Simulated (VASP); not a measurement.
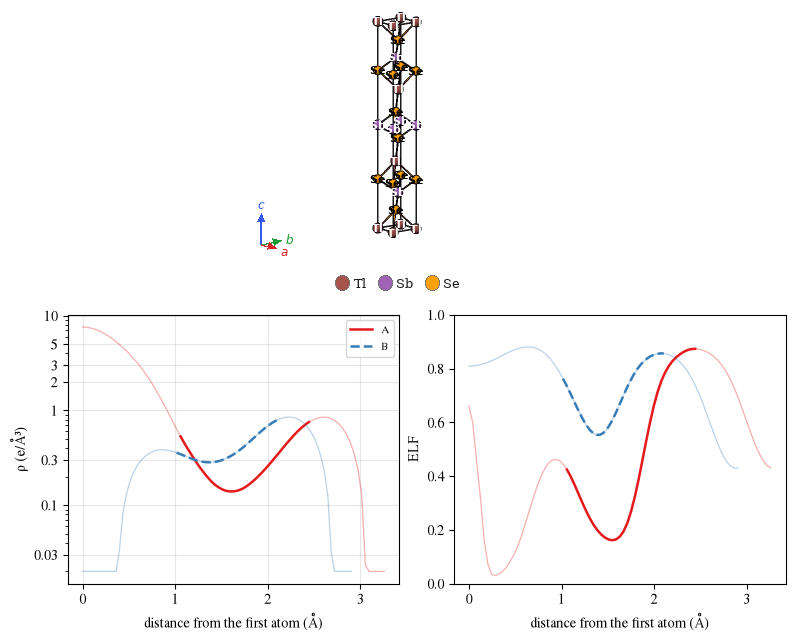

Figure. TlSbSe$_{2}$. Valence pseudo-density and electron localisation function along straight lines between neighbouring atoms. Thin, pale parts lie inside the atomic spheres. The structure is drawn too.

Space group R-3m; started from the I-III-VI2 or I-V-VI2 ordering on rocksalt lattice prototype, which need not be the ambient phase.

The calculation used DFT, PBE, plane waves, PAW in VASP.

The density is the valence pseudo-density of a PAW calculation; it isn't the true density close to the nuclei.

### Which curve belongs to which contact (Sb–Se and Tl–Se)? The first atom named is at distance zero.

Curve A: Tl–Se (3.26 Å): the density is about 0.14 e/Å³ at the midpoint; the ELF is about 0.15 at the midpoint; no shared electron pair shows on this line. Curve B: Sb–Se (2.90 Å): ρ is about 0.29 e/Å³ halfway; the ELF is about 0.55 at the midpoint.

Run time: the PBE single point behind this (4 atoms in its input) took 8.1 min of wall time on one MPI rank of Intel Xeon Platinum 8488C. The command was `mpirun -np 1 vasp_std`. The host was shared, so the time is rough.
